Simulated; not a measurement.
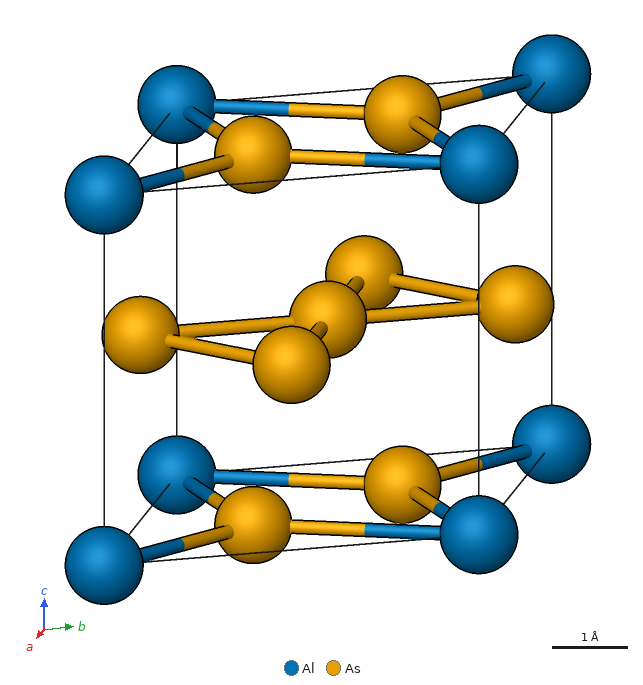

Ball-and-stick drawing of the structure, looking slightly off an axis. The edges of the conventional unit cell are marked. Cell: a = 5.36 Å, b = 5.36 Å, c = 5.14 Å, α = 90.00°, β = 90.00°, γ = 120.00°.

The structure comes from a structure type filled with these elements by a generator (whether the compound takes this form wasn't checked). Earlier steps of the study may have refined or changed the cell and positions. An electronic-structure calculation with the program was run on it.

> State composition, symmetry and coordination.

Its composition is AlAs5. Space group P6/mmm (No. 191), lattice primitive hexagonal. The prototype is CaCu₅ type. With Z = 1, the cell contains 1 Al, 5 As. By contacts within bonding range, the coordination numbers are Al 6 and As 3 to 4 (mean 3.6).

Computational set-up: DFT PBE, scalar-relativistic, plane waves, PAW, plane-wave cutoff 420 eV, the zone sampled with 12×12×8 points, Gaussian smearing of 0.1 eV, no spin polarisation.

> Is the electronic structure metallic or gapped?

No gap: in this calculation bands cross the Fermi level.

> Give the Bader charge of each element.

Al +0.63 e; As -0.19 to -0.08 e.

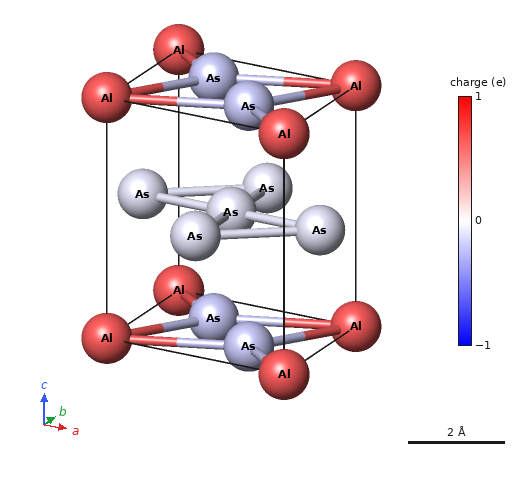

The atoms coloured by those charges. The run's cell of 6 atoms is drawn.

> Is this an equilibrium geometry for the method given?

Yes. All forces vanish to within 0.01 eV/Å. The pressure is 0.0 GPa, close to zero.

Timing: the PBE single point behind this (6 atoms in its input) took 64 s on one thread of Intel Xeon 6975P-C (Granite Rapids), with a peak memory of 0.97 GiB. Launch command: `dft run input.yaml --threads 1 --pin off --max-ram 2560MiB --backend cpu --events-out ev --progress --plain --runs-dir out`. The host was shared with other jobs. The program was a development build.
